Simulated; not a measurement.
BaTiS3

```
Ba Ti S
1.0
    11.77725    0.00000    0.00000
    -5.88863   10.19940    0.00000
     0.00000    0.00000    5.92806
Ba Ti S
6 6 18
Cartesian
  7.8276 0.0000 1.4983
  3.9138 6.7789 4.4623
  -3.9138 6.7789 1.4983
  3.9496 0.0000 4.4623
  1.9748 3.4205 1.4983
  -1.9748 3.4205 4.4623
  5.8887 3.3998 0.5699
  -0.0001 6.7996 3.5339
  -0.0001 6.7996 0.5699
  5.8887 3.3998 3.5339
  0.0000 0.0000 5.2431
  0.0000 0.0000 2.2790
  9.8339 0.0000 3.9561
  4.9169 8.5164 0.9921
  -4.9169 8.5164 3.9561
  1.9434 0.0000 0.9921
  0.9717 1.6830 3.9561
  -0.9717 1.6830 0.9921
  7.8361 3.3596 1.8475
  1.0085 8.4660 4.8115
  4.9497 5.1064 1.8475
  -1.9474 6.8398 4.8115
  4.8801 1.7334 1.8475
  0.9389 5.0930 4.8115
  -1.0085 8.4660 1.8475
  6.8275 5.1064 4.8115
  1.9474 6.8398 1.8475
  6.8972 1.7334 4.8115
  -0.9389 5.0930 1.8475
  3.9412 3.3596 4.8115
```

Space group P6₃cm; computed without spin polarisation.

These are results of DFT PBE, scalar-relativistic, plane waves, PAW, not measurements.

### Predict the valence pseudo-density and electron localisation function between the atoms.

Ti–S (2.33 Å): the density is about 0.57 e/Å³ at the midpoint; the ELF peaks at about 0.85 in the valence shell of S, 0.8 Å from its nucleus, and is about 0.50 at the midpoint.
Ti–S (2.58 Å): ρ at the midpoint is about 0.36 e/Å³; the ELF peaks at about 0.85 in the valence shell of S, 0.9 Å from its nucleus, and is about 0.50 at the midpoint.
Ba–S (3.27 Å): ρ at the midpoint is about 0.12 e/Å³; the ELF peaks at about 0.90 in the valence shell of S, 0.9 Å from its nucleus, and drops to about 0.10 between the two atoms; an ionic contact with no shared pair.

### Does the calculation make it a metal, or give it a gap?

It is gapped, with a Kohn–Sham gap of 0.29 eV at the computed k-points (the band edges may lie off the mesh, which would make the gap smaller).

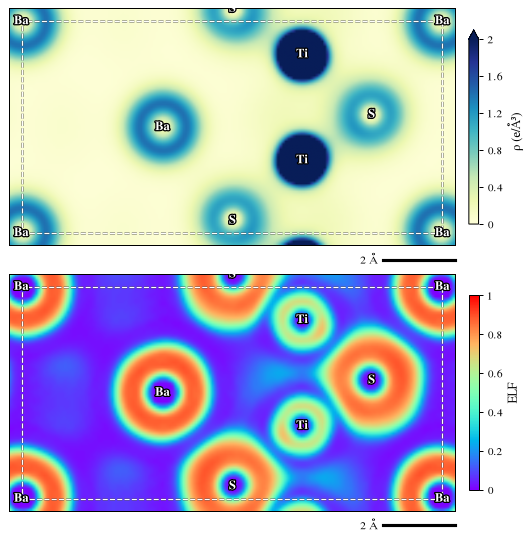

Computed valence pseudo-density and electron localisation function on the (010) plane of the conventional cell, in this order. 

Time and hardware: a run of the PBE cell relaxation behind this (30 atoms in its input) took 47 s of wall time on 8 threads of AMD EPYC 9R45 (Zen 5), with a peak memory of 5.1 GiB. Launch command: `dft run input.yaml --threads 8 --pin off --max-ram 22528MiB --backend cpu --events-out ev --progress --plain --runs-dir out`. The host was shared with other jobs. The program was a development build.
